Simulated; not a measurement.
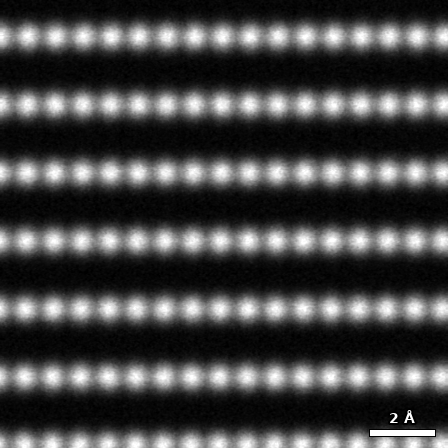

Z-contrast image of Rh (Im-3m, No. 229) along [211]. Simulated incoherent Z contrast: every atom adds Z^1.7 spread by a probe of 0.59 Å full width; channelling and multiple scattering are left out. The display is stretched by a gamma of 0.8; percentages refer to the linear signal. Shot noise and a slight drift were added. Atomic positions: the input geometry of an electronic-structure calculation (not necessarily at equilibrium); the starting structure was generated, so it need not be a known form of this composition.

What can be read from this image?

Answer. The columns repeat on a rectangular net of 0.87 × 2.13 Å (plane group p2mm). All columns are alike (Rh). The shortest distance between visible columns is 0.87 Å in projection. Along the beam the structure repeats every 7.37 Å (by the cell; the image doesn't show it).

Run time: the calculation behind this needed 1.9 s of wall time on 2 threads (processor not recorded). The program was a development build.
